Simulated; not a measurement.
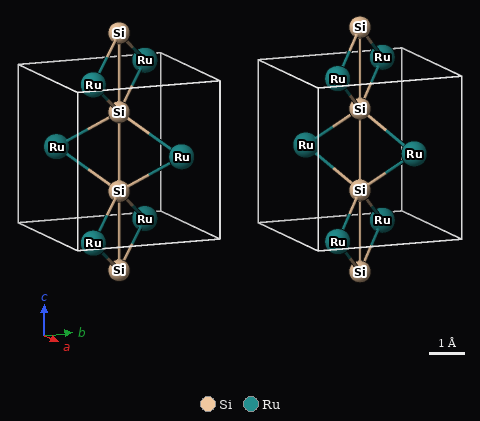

Two geometries of solid SiRu₂ (a generated structure, set up in P4_2/mcm) (coarse preliminary run), drawn at one scale. One is the start of a relaxation, the other its converged end. The picture is a ball-and-stick view of the cell of the calculation, seen slightly off an axis.

The calculation used DFT PBE, scalar-relativistic, plane waves, PAW. (plane-wave cutoff 420 eV; k-point mesh 4 × 4 × 4; occupations gaussian; smearing width 0.1 eV; no spin polarisation; cell and atoms relaxed; force threshold 0.04 eV/Å; at most 70 steps)

Which one is relaxed?

The left one is the relaxed one. The energy falls by 3.879 eV per cell of the calculation in 4 accepted moves (6 points after the start). Largest force component: 4.8 eV/Å at the start, 0.011 eV/Å at the end. Pressure: 16.10 GPa at the start and −0.10 GPa at the end. The line search rejected the trial step at point 2 of the run, counted from 0. At 1 point the geometry stayed and the basis and grid were re-selected for the new cell (energy shift of 1.5 meV per cell of the calculation at most each time). The largest moves relative to the cell, 0.28 Å, are those of Ru atoms. Si stays in place. The drawn cell changes as follows: a = b 4.540 → 4.500 Å (−0.9 %), c 4.846 → 4.706 Å (−2.9 %); the volume changes by −4.6 %. Some distances before and after: Ru–Ru 3.002 → 2.420 Å, Ru–Ru 3.221 → 2.909 Å, Ru–Si 2.095 → 2.296 Å, Si–Si 2.423 → 2.353 Å. New near contacts form: Ru–Ru (3.00 → 2.42 Å). Bond angles that change, for instance: Si–Ru–Si 70.7° → 61.6°, Ru–Si–Ru 109.3° → 118.4°, Si–Si–Ru 125.3° → 120.8°. The space group stays P4_2/mcm (No. 132).

The PBE cell relaxation behind this (6 atoms in its input) took 23 s on one thread of Intel Xeon Platinum 8488C (Sapphire Rapids), with a peak memory of 0.45 GiB. The command was `dft run input.yaml --threads 1 --pin off --max-ram 2560MiB --backend cpu --events-out ev --progress --plain --runs-dir out`. The host was shared, and the program was a development build.
